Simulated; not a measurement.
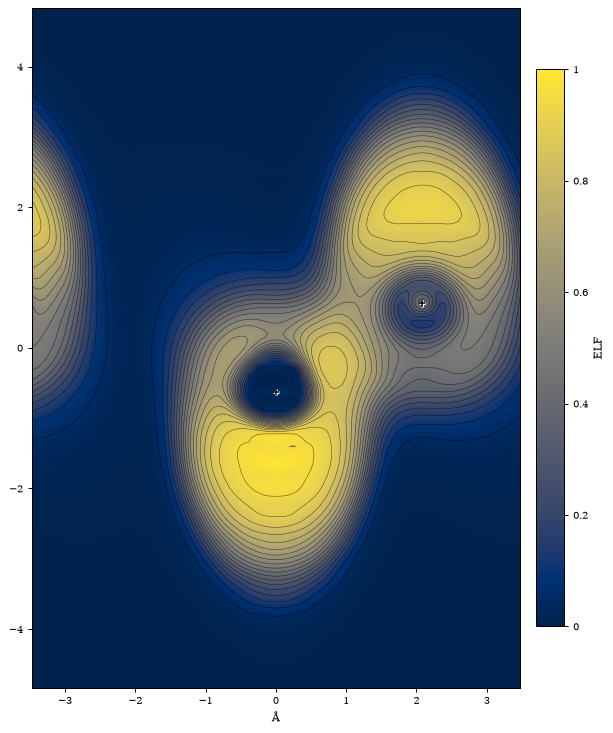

The electron localisation function on a plane through atoms (crosses mark nuclei in the plane).

Computed with an electronic-structure code, DFT, r2SCAN, plane waves, PAW.

Candidates:
A. AsP (slab), a = 3.61 Å, b = 3.61 Å, c = 26.28 Å, α = 90.00°, β = 90.00°, γ = 120.00°. Started from the buckled honeycomb monolayer prototype, which need not be the ambient phase; changed on purpose from its base cell (hydrostatic strain +5.0%).
B. In$_{3}$AsN$_{2}$, a = 3.76 Å, b = 11.40 Å, c = 5.34 Å, α = 90.00°, β = 90.00°, γ = 90.00°. Space group Imm2; started from the ordered alloy on zincblende lattice prototype, which need not be the ambient phase.

Which candidate gave the map?

Candidate A: AsP on the (110) plane of the calculation cell, a cut from vacuum to vacuum, which holds P and As. As–P (2.43 Å): the ELF peaks at about 0.85 between the atoms, as expected for localised, covalent bonding.

Of two timed runs behind this (r2SCAN single point; inputs of 2 to 6 atoms), the shorter took 7.9 s of wall time and the longer 32 s, on 4 threads of Arm Neoverse V1 or Arm Neoverse V2. The hosts were shared with other jobs. The program was a development build.
